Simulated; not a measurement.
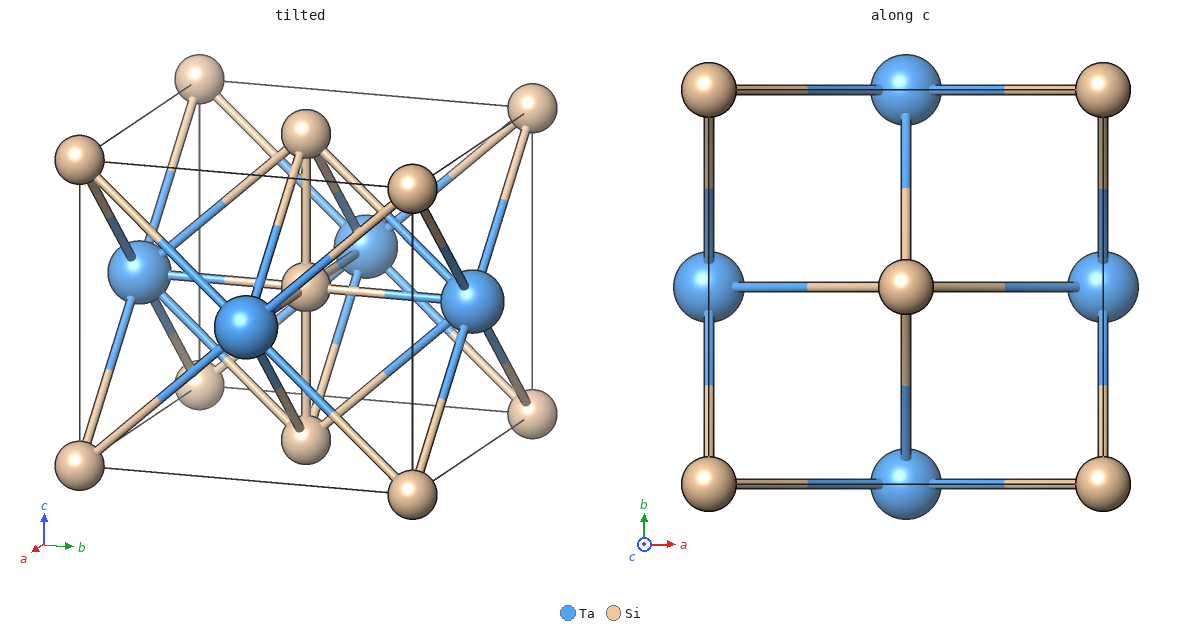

Figure: ball-and-stick view slightly off an axis and along the c axis. The conventional unit cell is drawn as a box. Cell: a = 4.74 Å, b = 4.74 Å, c = 4.22 Å, α = 90.00°, β = 90.00°, γ = 90.00°.

The initial geometry was a random cell made by a generator, so it need not be a real form of the compound. Earlier steps of the study may have refined or changed the cell and positions. An electronic-structure calculation with the program was run on it.

What structure is drawn here?

Answer. The solid is Ta$_{2}$Si$_{3}$. Space group P4/mmm (No. 123), lattice primitive tetragonal. In the cell are 2 Ta, 3 Si, which makes 1 formula unit. The Ta atoms are each bonded to ten Si at about 2.4 to 3.2 Å. Si takes three kinds of site: 1c with eight Ta and two Si (about 3.2 Å to Ta, 2.1 Å to Si); 1d with four Ta and two Si in a distorted octahedral arrangement (about 2.4 Å to Ta, 2.1 Å to Si); 1a with eight Ta in a distorted cubic arrangement at about 3.2 Å. Some metal-metal contacts may not be counted. The bonds build a three-dimensional framework.

Computational set-up: DFT PBE, scalar-relativistic, plane waves, PAW, 420 eV cutoff, Brillouin-zone sampling on an 8×8×10 mesh, Gaussian smearing of 0.1 eV, no spin polarisation.

Predict the gap.

Answer. No gap: in this calculation bands cross the Fermi level.

List the Bader charges.

Answer. Ta +0.79 e; Si -0.63 to -0.39 e.

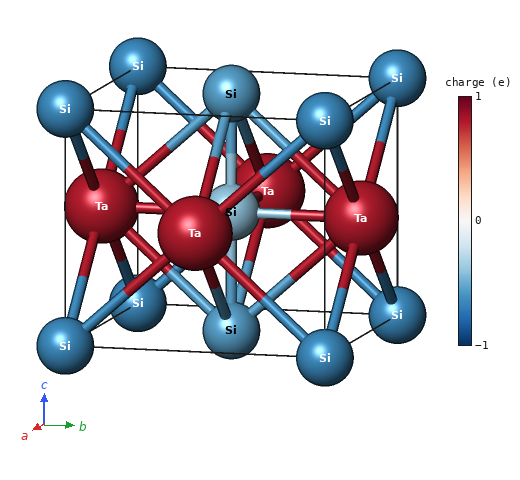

The atoms coloured by those charges. The run's cell of 5 atoms is drawn.

Has the structure come to rest?

Answer. Yes. All forces vanish to within 0.01 eV/Å. The pressure is 0.0 GPa, close to zero.

Timing: the PBE single point behind this (5 atoms in its input) took 88 s (wall time) on one thread of Arm Neoverse V2, with a peak memory of 0.52 GiB. Command: `dft run input.yaml --threads 1 --pin off --max-ram 2560MiB --backend cpu --events-out ev --progress --plain --runs-dir out`. The host was shared, and the program was a development build.
